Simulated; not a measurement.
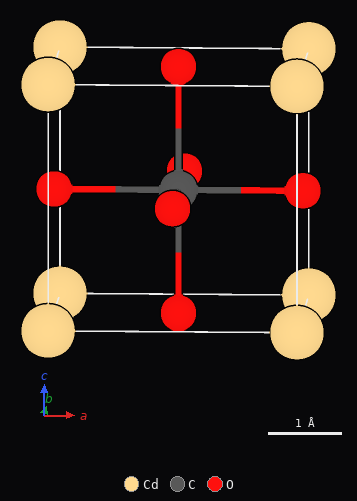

Lattice vibrations of crystalline CdCO$_{3}$ (a generated structure) at a fixed volume, space group Pm-3m (No. 221), at the zone centre. Style: ball-and-stick. Shown: the cell of the calculation, from a free direction. Only the shorter bonds are drawn.

Level of theory: DFT PBEsol, scalar-relativistic, plane waves, PAW.

The input:
```yaml
crystal:
  lattice:
    - [3.4516, 0.0, 0.0]
    - [0.0, 3.4516, 0.0]
    - [0.0, 0.0, 3.4516]
  atoms:
    - { symbol: Cd, position: [0.0, 0.0, 0.0] }
    - { symbol: C, position: [0.5, 0.5, 0.5] }
    - { symbol: O, position: [0.5, 0.5, 0.0] }
    - { symbol: O, position: [0.5, 0.0, 0.5] }
    - { symbol: O, position: [0.0, 0.5, 0.5] }
basis:
  ecutwfc: 420
kpoints:
  mp_grid: { grid: [10, 10, 10] }
hamiltonian:
  xc: pbesol
scf:
  occupations: { method: fermi_dirac, width: 0.15 }
output:
  eigenvalues: true
phonons:
  method: dfpt
  eigenvectors: true
```

Run as
```bash
dft run input.yaml --threads 1 --pin off --max-ram 2560MiB --backend cpu --events-out ev --progress --plain --runs-dir out
```

The frequencies depend somewhat on the k-mesh and the smearing.

### List the optical modes.

The calculation's cell holds 5 atoms, so there are 12 optical modes, in 4 levels. The optical modes span 3T₁u + T₂u. One level is unstable (imaginary frequency).

| level | symmetry | frequency (cm⁻¹) | activity |
| --- | --- | --- | --- |
| 1 | T₁u | 1061i | infrared-active |
| 2 | T₂u | 171 | silent |
| 3 | T₁u | 210 | infrared-active |
| 4 | T₁u | 462 | infrared-active |

The crystal is a metal, so free carriers screen the infrared response.

The displacement patterns (one member of each degenerate set):

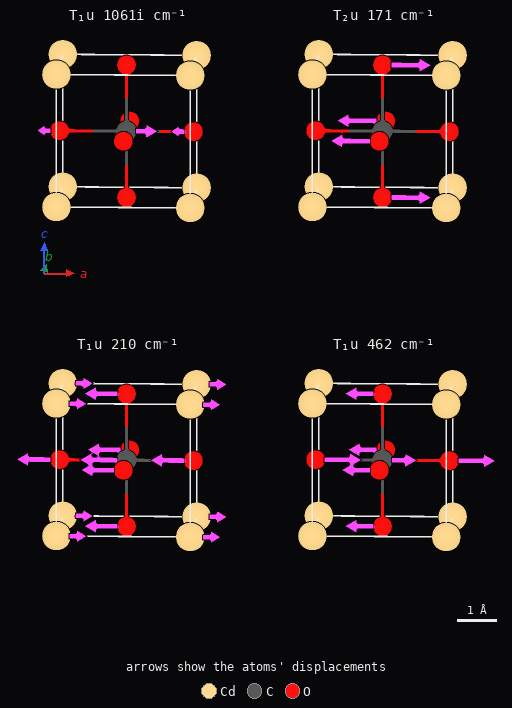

Cost: the PBEsol phonon run behind this took 2.6 min of wall time on one thread of Intel Xeon at 2.5 GHz (Skylake/Cascade Lake), with a peak memory of 0.95 GiB. The host was shared, and the program was a development build.
